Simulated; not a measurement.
**Mg: a changed input and its effect**

System: Mg (1 atom in the cell).
Method of the first run: DFT, LDA, PAW with the program's default frozen-core files, scalar-relativistic, no spin polarisation.

The structure was built on a prototype by a generator; it need not be a known phase. Text and figures count atoms from 1; the logs count them from 0 in places.

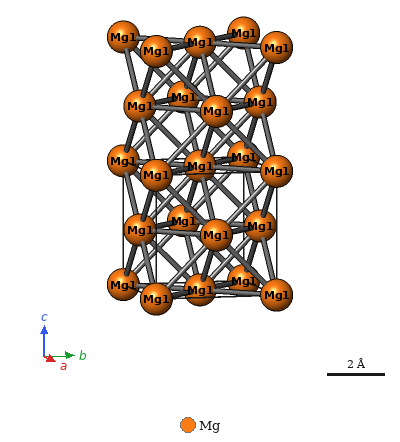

Fig. 1: The input geometry (ball-and-stick view of the cell 4 times as large as that of the calculation, set on its symmetry axes, repeated 1 × 1 × 2, seen slightly off an axis; atoms are numbered from 1 in the order of the input). An atom can appear more than once, as a periodic image. Near neighbours in the periodic cell (some may lie outside the picture): Mg has 12 Mg at 3.13 Å.

**Input file, the first run**
```yaml
crystal:
  lattice:
    - [0.0, 2.2106235486, 2.2106235486]
    - [2.2106235486, 0.0, 2.2106235486]
    - [2.2106235486, 2.2106235486, 0.0]
  atoms:
    - { symbol: Mg, position: [0.0, 0.0, 0.0] }
kpoints:
  mp_grid: { grid: [16, 16, 16] }
scf:
  occupations: { method: fermi_dirac, width: 0.05 }
hamiltonian:
  xc: lda
  pseudopotentials: { kind: paw }
output:
  forces: true
  stress: true
relax:
  f_tol: 0.005
  max_steps: 40
  cell: {}
```

Command:
```bash
dft run input.yaml --threads 1 --pin off --max-ram 2048MiB --backend cpu --events-out ev --progress --plain --runs-dir out
```

Hardware: 1 thread of Arm Neoverse V2, 112 GiB of memory available, shared host.

**Output, shortened to warnings, some set-up lines, iterations and results (the first run)**
```
Basis set: ecut = 420 eV, 411 PW (Γ)
Symmetry: 48 space group operations
k-points: 145 of 4096
Initial density: superposition of atomic densities (neutral atoms: chi_scale 0, normalization atom), corrected by the library's trained network
[...]
SCF iter   1: F=—  HF=-1901.593565 eV  |F-HF|=—  |Δ(HF+E_count)|=         —  Δρ=6.57e-3  dr2=3.07e-3  ethr=1.77e-3  ⟨swp⟩=5.9  Hψ=9408  notcnv=0
SCF iter   2: F=—  HF=-1901.589882 eV  |F-HF|=—  |Δ(HF+E_count)|=   3.68e-3  Δρ=1.82e-3  dr2=3.07e-4  ethr=3.07e-5  ⟨swp⟩=2.0  Hψ=3748  notcnv=0
SCF iter   3: F=—  HF=-1901.589704 eV  |F-HF|=—  |Δ(HF+E_count)|=   1.78e-4  Δρ=2.76e-4  dr2=1.72e-5  ethr=3.07e-6  ⟨swp⟩=2.0  Hψ=1884  notcnv=0
SCF iter   4: F=—  HF=-1901.589704 eV  |F-HF|=—  |Δ(HF+E_count)|=   3.01e-7  Δρ=2.13e-5  dr2=6.97e-8  ethr=1.72e-7  ⟨swp⟩=1.3  Hψ=1351  notcnv=0
SCF iter   5: F=-1901.589704 eV  HF=-1901.589704 eV  |F-HF|=7.84e-10  |Δ(HF+E_count)|=   8.13e-8  Δρ=3.82e-6  dr2=2.67e-9  ethr=6.97e-10  ⟨swp⟩=2.0  Hψ=2041  notcnv=0
[... 13 lines ...]
SCF iter   1: F=—  HF=-1901.589872 eV  |F-HF|=—  |Δ(HF+E_count)|=         —  Δρ=5.95e-5  dr2=1.59e-8  ethr=2.01e-8  ⟨swp⟩=3.4  Hψ=13046  notcnv=0
SCF iter   2: F=—  HF=-1901.589872 eV  |F-HF|=—  |Δ(HF+E_count)|=   5.77e-7  Δρ=2.97e-5  dr2=3.97e-9  ethr=1.59e-10  ⟨swp⟩=1.6  Hψ=1511  notcnv=0
SCF iter   3: F=-1901.589872 eV  HF=-1901.589872 eV  |F-HF|=5.23e-12  |Δ(HF+E_count)|=   2.01e-7  Δρ=1.70e-7  dr2=2.43e-12  ethr=1.00e-12  ⟨swp⟩=4.3  Hψ=5117  notcnv=0
SCF 4 converged in 3 iterations: F = -1901.589872 eV  dr2 = 2.43e-12
relax step   4: F+E_penalty+E_count = -1901.58987174 eV  Δ(F+E_penalty+E_count) = -3.942e-6 eV  max|allowed force component| = 0.000e0 eV/Å  Δτ_max = 0.0000 Å  P = +0.001 GPa …
basis re-selected at this cell: Δ(F+E_penalty+E_count) = -3.942e-6 eV, ΔP = +0.000 GPa vs the last step (what re-selecting the basis moved, of the pressure what is left beyond the Pulay correction that the steps carried, after the strain that the cell walked since its last selection, with what the …
SCF converged after 3 iterations
Free energy (F): -1901.589872 eV
Harris-Foulkes:  -1901.589872 eV  (|F-HF|=5.23e-12)
Internal energy: -1901.585590 eV  (E = F + TS)
E sigma→0 (E₀):  -1901.587731 eV
Entropy (-TS):   -0.004282 eV (-4.282 meV/atom)
Fermi energy:    5.875608 eV
--- Per-component energies (eV) ---
  E_band       = -353.282127
  E_kinetic    = 75.540317
  E_local      = -1599.367132  (includes V_loc(G=0)·N_el)
  E_nonlocal   = 96.672419
  E_hartree    = 569.777846
  E_xc         = -28.386268
  E_vxc        = -36.903328  (∫ρ·V_xc dr)
  E_paw        = -271.314673  (= ΣΔE_a)
  E_vpaw       = -28.780167  (= ΣTr[D̂ρ^β])
  E_aug_tail   = -0.000001  (compensation charges beyond the density's cutoff)
  E_ewald      = -744.658577
  E_core_change = 0.150479  (= ΣΔE_core)
  E_smearing   = -0.004282  (= −TS)
  E_closure    = 0.000000  (closes the sum)
  Σ components = -1901.589872   (vs F -1901.589872, Δ=0.00e0)
--- Forces (eV/Å), atoms counted from 1 ---
  atom   1  Mg     0.00000000     0.00000000    -0.00000000
  max |Σ_I F_I| component: 3.29e-32 eV/Å
--- Stress (GPa, compression-positive) ---
        0.000936       0.000000       0.000000
        0.000000       0.000936       0.000000
        0.000000       0.000000       0.000936
  P = ⅓ Tr σ = 0.0009 GPa (0.009 kbar)
--- Relaxed structure (3 steps of the walk, 3 accepted, 1 SCFs on fresh bases) ---
  F+E_penalty+E_count = -1901.58987174 eV   max|allowed force component| = 0.000e0 eV/Å   (the final SCF, on the basis selected at the relaxed cell)
  cell:  # Å, volume = 21.7777 Å³
    - [1.3247967285528537e-33, 2.2164650495494045, 2.2164650495494045]
    - [2.2164650495494045, 2.3948248554609275e-33, 2.2164650495494045]
    - [2.2164650495494045, 2.2164650495494045, 5.095372032895584e-35]
  atoms:
    - { symbol: Mg, position: [0.0, 0.0, 0.0] }
```

The input of the second run differs as follows (lines with − go, lines with + come):
```diff
-  mp_grid: { grid: [16, 16, 16] }
+  mp_grid: { grid: [11, 11, 11] }
+  initial_density: { chi_scale: 0.3 }
```

Predict how the results change.

The free energy of the second run is 0.8 meV per atom higher, which comes mainly from the change of mesh; a solver setting shouldn't move a converged energy. The volume per atom goes from 21.78 to 21.85 Å³. The number of SCF iterations is the same. The irreducible k-points go from 145 to 56. On the same kind of shared host the second run took about 0.46 times as long.

**Output, shortened to warnings, some set-up lines, iterations and results (the second run)**
```
Basis set: ecut = 420 eV, 411 PW (Γ)
Symmetry: 48 space group operations
k-points: 56 of 1331
Initial density: superposition of atomic densities (chi_scale 0.3, normalization cell)
[...]
SCF iter   1: F=—  HF=-1901.611182 eV  |F-HF|=—  |Δ(HF+E_count)|=         —  Δρ=1.38e-2  dr2=4.79e-2  ethr=3.10e-3  ⟨swp⟩=5.9  Hψ=3533  notcnv=0
SCF iter   2: F=—  HF=-1901.591667 eV  |F-HF|=—  |Δ(HF+E_count)|=   1.95e-2  Δρ=5.40e-3  dr2=8.19e-3  ethr=4.79e-4  ⟨swp⟩=2.0  Hψ=1171  notcnv=0
SCF iter   3: F=—  HF=-1901.588765 eV  |F-HF|=—  |Δ(HF+E_count)|=   2.90e-3  Δρ=6.92e-4  dr2=1.12e-4  ethr=8.19e-5  ⟨swp⟩=2.2  Hψ=731  notcnv=0
SCF iter   4: F=—  HF=-1901.588748 eV  |F-HF|=—  |Δ(HF+E_count)|=   1.66e-5  Δρ=5.94e-5  dr2=4.84e-7  ethr=1.12e-6  ⟨swp⟩=1.4  Hψ=526  notcnv=0
SCF iter   5: F=—  HF=-1901.588748 eV  |F-HF|=—  |Δ(HF+E_count)|=   4.29e-8  Δρ=2.04e-6  dr2=1.03e-9  ethr=1.00e-9  ⟨swp⟩=4.6  Hψ=1395  notcnv=0
[... 13 lines ...]
SCF iter   1: F=—  HF=-1901.589086 eV  |F-HF|=—  |Δ(HF+E_count)|=         —  Δρ=5.90e-5  dr2=1.57e-8  ethr=1.58e-8  ⟨swp⟩=3.6  Hψ=5092  notcnv=0
SCF iter   2: F=—  HF=-1901.589086 eV  |F-HF|=—  |Δ(HF+E_count)|=   6.75e-7  Δρ=2.95e-5  dr2=3.93e-9  ethr=1.57e-10  ⟨swp⟩=1.4  Hψ=576  notcnv=0
SCF iter   3: F=-1901.589087 eV  HF=-1901.589087 eV  |F-HF|=0.00e0  |Δ(HF+E_count)|=   1.99e-7  Δρ=6.25e-8  dr2=3.92e-13  ethr=1.00e-12  ⟨swp⟩=4.4  Hψ=1966  notcnv=0
SCF 4 converged in 3 iterations: F = -1901.589087 eV  dr2 = 3.92e-13
relax step   4: F+E_penalty+E_count = -1901.58908668 eV  Δ(F+E_penalty+E_count) = -5.771e-6 eV  max|allowed force component| = 0.000e0 eV/Å  Δτ_max = 0.0000 Å  P = +0.002 GPa …
basis re-selected at this cell: Δ(F+E_penalty+E_count) = -5.771e-6 eV, ΔP = +0.000 GPa vs the last step (what re-selecting the basis moved, of the pressure what is left beyond the Pulay correction that the steps carried, after the strain that the cell walked since its last selection, with what the …
SCF converged after 3 iterations
Free energy (F): -1901.589087 eV
Harris-Foulkes:  -1901.589087 eV  (|F-HF|=0.00e0)
Internal energy: -1901.581531 eV  (E = F + TS)
E sigma→0 (E₀):  -1901.585309 eV
Entropy (-TS):   -0.007556 eV (-7.556 meV/atom)
Fermi energy:    5.833553 eV
--- Per-component energies (eV) ---
  E_band       = -353.547810
  E_kinetic    = 75.525014
  E_local      = -1600.795991  (includes V_loc(G=0)·N_el)
  E_nonlocal   = 96.692275
  E_hartree    = 570.364895
  E_xc         = -28.373755
  E_vxc        = -36.886951  (∫ρ·V_xc dr)
  E_paw        = -271.329975  (= ΣΔE_a)
  E_vpaw       = -28.811973  (= ΣTr[D̂ρ^β])
  E_aug_tail   = -0.000001  (compensation charges beyond the density's cutoff)
  E_ewald      = -743.814472
  E_core_change = 0.150479  (= ΣΔE_core)
  E_smearing   = -0.007556  (= −TS)
  E_closure    = -0.000000  (closes the sum)
  Σ components = -1901.589087   (vs F -1901.589087, Δ=0.00e0)
--- Forces (eV/Å), atoms counted from 1 ---
  atom   1  Mg     0.00000000    -0.00000000    -0.00000000
  max |Σ_I F_I| component: 3.70e-32 eV/Å
--- Stress (GPa, compression-positive) ---
        0.001818       0.000000       0.000000
        0.000000       0.001818       0.000000
        0.000000       0.000000       0.001818
  P = ⅓ Tr σ = 0.0018 GPa (0.018 kbar)
--- Relaxed structure (3 steps of the walk, 3 accepted, 1 SCFs on fresh bases) ---
  F+E_penalty+E_count = -1901.58908668 eV   max|allowed force component| = 0.000e0 eV/Å   (the final SCF, on the basis selected at the relaxed cell)
  cell:  # Å, volume = 21.8520 Å³
    - [-4.84060343125081e-34, 2.218980369369628, 2.218980369369628]
    - [2.218980369369628, 7.32459729728741e-35, 2.218980369369628]
    - [2.218980369369628, 2.218980369369628, -4.617680904811628e-34]
  atoms:
    - { symbol: Mg, position: [0.0, 0.0, 0.0] }
```

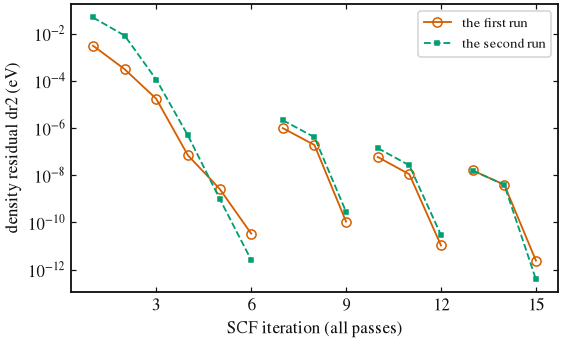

Fig. 2: Convergence of the two runs: density residual dr2 against the SCF iteration. A break in a curve parts two SCF passes. The first run takes 15 iterations in all, and the second run takes 15.

**The two runs side by side**

```csv
quantity,the first run,the second run
outcome,converged,converged
free energy per atom (eV),−1901.5899,−1901.5891
"energy per atom, smearing taken to zero (eV)",−1901.5877,−1901.5853
pressure (GPa),0.00,0.00
volume per atom (Å³),21.78,21.85
largest force (eV/Å),0.000,0.000
SCF iterations,15,15
irreducible k-points,145,56
wall time (shared host),4.5 s,2.1 s
```

For the second run: These settings are looser than, or depart from, a standard set-up, so the numbers are not reference values for this system.
